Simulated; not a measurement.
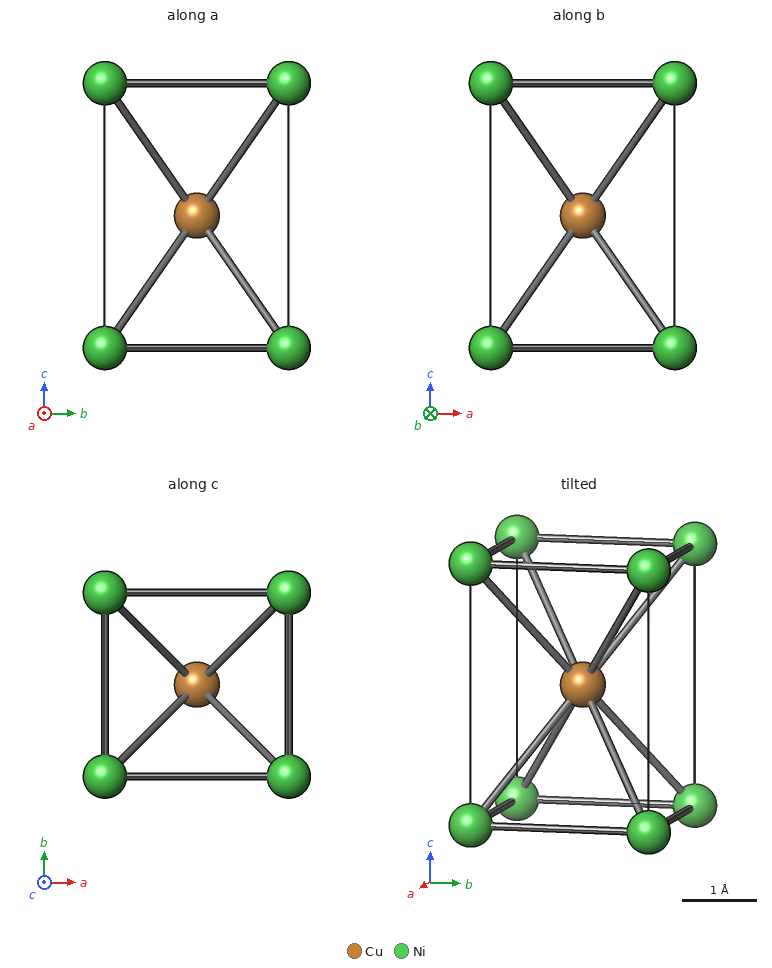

The image is a ball-and-stick drawing of a crystal, viewed along the a axis, along the b axis, along the c axis and slightly off an axis. The parallelepiped is the conventional unit cell.

Lattice parameters: a = 2.5065 Å, b = 2.5065 Å, c = 3.6093 Å, α = 90.000°, β = 90.000°, γ = 90.000°.

Express the structure as a CIF in P1 with every atom of the cell.

Answer.
```cif
data_structure
_symmetry_space_group_name_H-M 'P 1'
_symmetry_Int_Tables_number 1
_cell_length_a 2.5065
_cell_length_b 2.5065
_cell_length_c 3.6093
_cell_angle_alpha 90.000
_cell_angle_beta 90.000
_cell_angle_gamma 90.000
_cell_volume 22.67
loop_
_atom_site_label
_atom_site_type_symbol
_atom_site_fract_x
_atom_site_fract_y
_atom_site_fract_z
_atom_site_occupancy
Cu1 Cu 0.5000 0.5000 0.5000 1
Ni1 Ni 0.0000 0.0000 0.0000 1
```

Provenance: a structure type filled with these elements by a generator (whether the compound takes this form wasn't checked). The structure drawn was relaxed with DFT PBE, scalar-relativistic, plane waves, PAW.

Run time: the PBE cell relaxation behind this (2 atoms in its input) took 2 min of wall time on one thread of Arm Neoverse V2, with a peak memory of 0.59 GiB. The host was shared, so the time is rough. The program was a development build.
